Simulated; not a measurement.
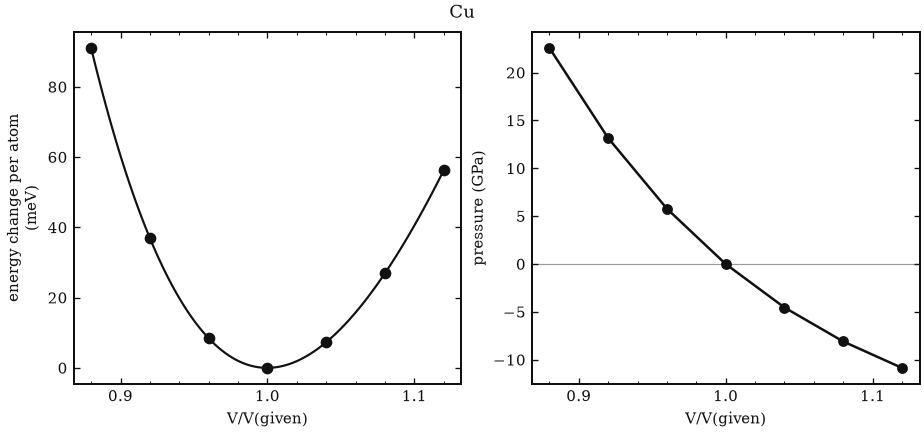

Plotted: energy change per atom and pressure against V/V(given) for Cu, space group P6_3/mmc (No. 194).

Cell as given: a = 2.590 Å, b = 2.590 Å, c = 8.456 Å, α = 90.00°, β = 90.00°, γ = 120.00°; 4 atoms.

Computed with an electronic-structure code: plane-wave DFT, scalar-relativistic PAW made under PBE with cores redone for the functional, no dispersion; the given relaxed cell is scaled uniformly, energy at zero smearing counts from the unscaled cell, pressure at the given Fermi-Dirac smearing is positive in compression. Level: revPBE, no spin polarisation.

- wave cutoff: 420 eV
- smearing width: 0.1 eV
- k mesh: 16×16×5

V(given) is 12.28 Å³/atom.

> What equilibrium volume and bulk modulus follow from the curve?

A third-order Birch–Murnaghan fit gives V0 = 12.28 Å³/atom, B0 = 128 GPa and B′ = 5.1.

> What does the pressure do across the range?

It falls from 22.57 GPa at V/V(given) 0.88 to −10.85 GPa at 1.12, and changes sign near 1.00.

The computed values:

```
V/V(given)  energy change per atom (meV)  pressure (GPa)
      0.88                         91.06           22.57
      0.92                         36.95           13.16
      0.96                          8.44            5.78
      1.00                          0.00            0.00
      1.04                          7.31           -4.54
      1.08                         26.95           -8.09
      1.12                         56.20          -10.85
```

Time and hardware: 7 timed runs behind this (revPBE equation of state; inputs of 4 atoms) took 4.7 to 7.5 s of wall time each (median 6.4 s), on 2 threads of Arm Neoverse V1. Launch command: `dft run input.yaml --threads 2 --pin off --max-ram 5120MiB --backend cpu --events-out ev --progress --plain --runs-dir out`. The hosts were shared, so the times are rough. The program was a development build.
